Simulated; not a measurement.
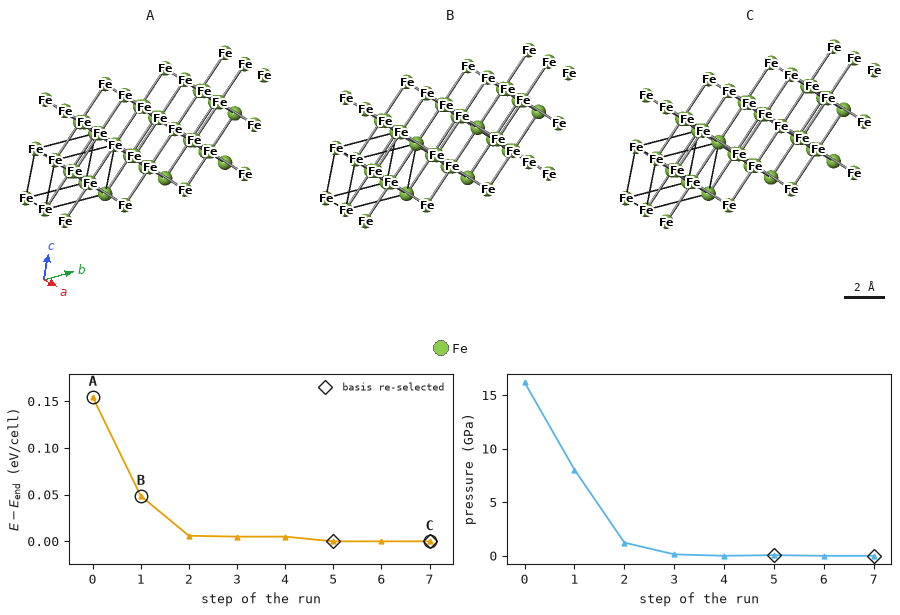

Frames of a relaxation of crystalline Fe (a generated structure, set up in Pm-3m), marked on the history of the run. The picture is a ball-and-stick view of the cell of the calculation, repeated 2 × 3 × 2 with one cell outlined, seen slightly off an axis.

Phase: simple cubic.

These are results of DFT, r2SCAN, plane waves (500 eV) with PAW, scalar-relativistic, not measurements.

Input file:
```yaml
crystal:
  lattice:
    - [0.0, 2.3342634294, 2.3342634294]
    - [2.3342634294, 0.0, 2.3342634294]
    - [2.3342634294, 2.3342634294, 0.0]
  atoms:
    - { symbol: Fe, position: [0.0, 0.0, 0.0], spin: 2.5 }
    - { symbol: Fe, position: [0.5, 0.5, 0.5], spin: -2.5 }
hamiltonian:
  xc: r2scan
  pseudopotentials:
    kind: paw
    paw:
      Fe: "pseudopotentials/Fe.paw"
basis:
  ecutwfc: 500
  fft_grid_basis: typed
kpoints:
  mp_grid: { grid: [12, 12, 12], shift: [0, 0, 0] }
magnetization:
  spin_polarized: true
scf:
  occupations: { method: fermi_dirac, width: 0.05 }
relax:
  max_steps: 60
  f_tol: 0.01
  cell: {}
```

Command:
```bash
dft run input.yaml --threads 1 --pin off --max-ram 3584MiB --backend cpu --events-out ev --progress --plain --runs-dir out
```

### Describe the path.

After 5 accepted moves (7 points after the start) the energy has fallen by 0.155 eV per cell of the calculation. All forces vanish by symmetry, so only the cell relaxes. The pressure goes from 16.20 to 0.00 GPa. At 2 points the geometry stayed and the basis and grid were re-selected for the new cell (energy shift of 5.1 meV per cell of the calculation at most each time). The atoms keep their places relative to the cell (all moves are under 0.005 Å). The volume changes by +13.4 %, with a = b = c 3.301 → 3.443 Å (+4.3 %). Near-neighbour distances that change, for instance: Fe1–Fe2 2.334 → 2.434 Å. The space group stays Pm-3m (No. 221). The run may lie on a higher electronic state than the lowest, so the end point isn't shown to be the ground-state structure. Cost: 2.6 min on 1 thread of Intel(R) Xeon(R) Platinum 8259CL CPU @ 2.50GHz (Skylake/Cascade Lake), with other jobs on the host, peak memory 0.65 GiB. Energy changes below include the shifts from bases selected anew. From step 0 to 1: volume +5.7 %, energy −0.106 eV per cell of the calculation. From step 1 to 7: volume +7.3 %, energy −48.6 meV per cell of the calculation.
